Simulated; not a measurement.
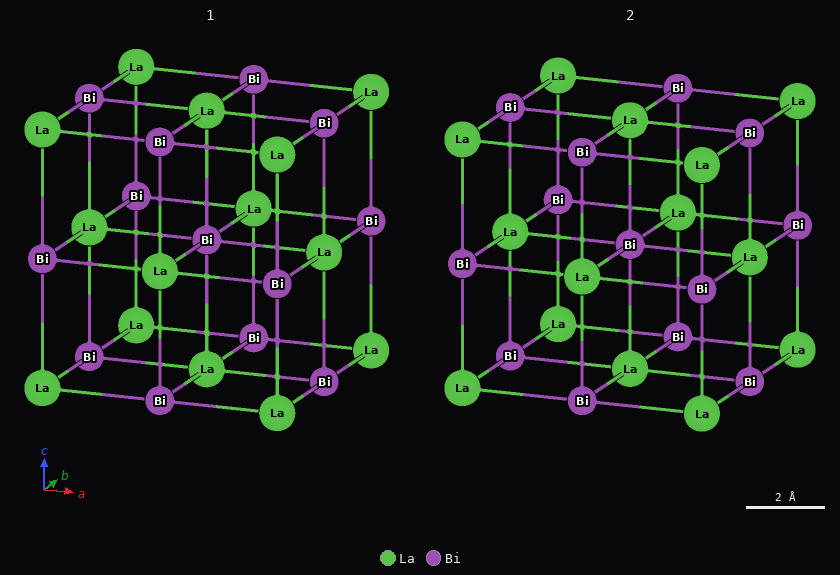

Two geometries of crystalline LaBi (a generated structure, set up in Fm-3m): one is the relaxed structure, the other was perturbed away from it. Style: ball-and-stick. Shown: the conventional cell (4 times the calculation's cell), slightly off an axis. Lengths and directions refer to the drawn axes.

All numbers below come from DFT, PBE, PAW with the program's default frozen-core files, scalar-relativistic. (plane-wave cutoff 420 eV; k-point mesh 11 × 11 × 11; occupations fermi dirac; smearing width 0.05 eV; no spin polarisation)

Q: Which is the distorted one, and what does the distortion cost?

A: Structure 1 is the perturbed one. The cell is strained by +4.0 % along c and −1.9 % across it (volume 0.0 %), the atoms keeping their fractional coordinates. No relaxation follows. The energy rises by 25.2 meV per atom. The pressure goes from 0.0 to 0.5 GPa. The principal stresses (compression positive) are −3.2 GPa along c and 2.3 GPa across it. All forces vanish by symmetry. Among the bonded contacts that change: Bi–La 3.330 → 3.265 to 3.463 Å. The space group (tolerance 0.01 Å) goes from Fm-3m (No. 225) to I4/mmm (No. 139).

Cost: of two timed runs behind this (inputs of 2 atoms), the shorter took 12 s of wall time and the longer 21 s, on one thread (processor not recorded). The program was a development build.
